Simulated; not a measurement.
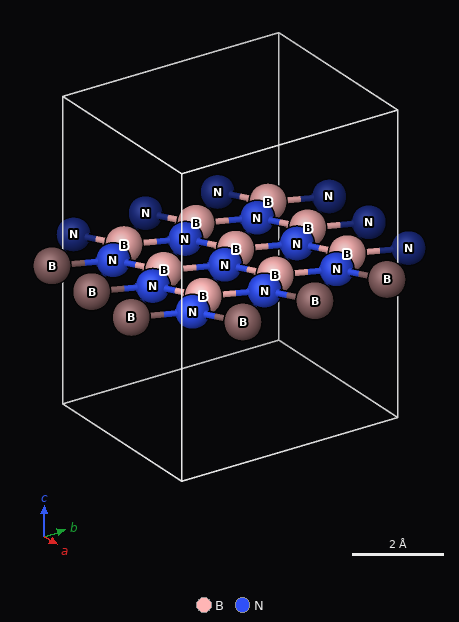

The structure (ball-and-stick view of the 3 × 3 repeat of the cell, with the vacuum cut short, seen slightly off an axis; neighbours outside the cell are drawn fainter). Near neighbours in the crystal (not all of them lie inside the picture): B has 3 N at 1.44 Å; N has 3 B at 1.44 Å.

BN: Wannier-function calculation

BN (slab, 2 atoms in the cell), set up with DFT, PBE, plane waves, PAW.

The geometry comes from this level: r2SCAN. It belongs to a series of runs on one base structure; here: one more shell.

### The input
```yaml
crystal:
  lattice:
    - [2.5000678771, 0.0, 0.0]
    - [-1.2500339386, 2.1651222928, 0.0]
    - [0.0, 0.0, 24.6]
  atoms:
    - { symbol: B, position: [0.3333333333, 0.6666666667, 0.3333333333] }
    - { symbol: "N", position: [0.6666666667, 0.3333333333, 0.3333333333] }
  periodic: [true, true, false]
kpoints:
  mp_grid: { grid: [9, 9, 1] }
  band_path:
    path:
      - [0, 0, 0]
      - [0.5, 0, 0]
      - [0.3333333333333, 0.3333333333333, 0]
      - [0, 0, 0]
    npoints: 10
hamiltonian:
  xc: pbe
scf:
  occupations: { method: fixed }
  n_extra_bands: 13
output:
  forces: false
  stress: false
  eigenvalues: true
  wannier:
    kmesh: [9, 9, 1]
    projections:
      - { species: "N", l: s, shell: 2 }
      - { species: "N", l: p, shell: 2 }
      - { species: B, l: s, shell: 2 }
      - { species: B, l: p, shell: 2 }
      - { species: "N", l: d, shell: 3 }
    minimise: true
    write_hr: true
    conv_tol: 1.0e-08
    max_iter: 1000
    disentanglement: { window: [-31.8, 14.88], frozen_window: [-13.8, 0.38] }
```

Launched with:
```bash
dft run input.yaml --threads 4 --pin off --max-ram 5529MiB --backend cpu --events-out ev --progress --plain --runs-dir out
```

### The program's output
```
Error: inconsistent input (output.wannier.projections): the file of N doesn't list 3d, and it can't be added: PBE doesn't bind the shell 3d of the free atom, whose level lies at +0.75 eV. Type an atom or ion with it (hamiltonian.pseudopotentials.projection_atoms), take another file or name another shell
```

### Outcome

```csv
quantity,value
outcome,refused by the program
hardware,"4 threads of Intel Xeon @ 2.50GHz (Skylake/Cascade Lake), 96 GiB of memory available, shared host"
```

### What went wrong

Settings chosen away from the usual ones: one more shell. The program refused the input: “inconsistent input (output.wannier.projections): the file of N doesn't list 3d, and it can't be added: PBE doesn't bind the shell 3d of the free atom, whose level lies at +0.75 eV. Type an atom or ion with it (hamiltonian.pseudopotentials.projection_atoms), take another file or name another shell”

Timing: the run behind this (2 atoms in its input) lasted 0.08 s of wall time on 4 threads of Intel Xeon Platinum 8259CL (Skylake/Cascade Lake). The machine was shared, so the time is rough. The program was a development build.
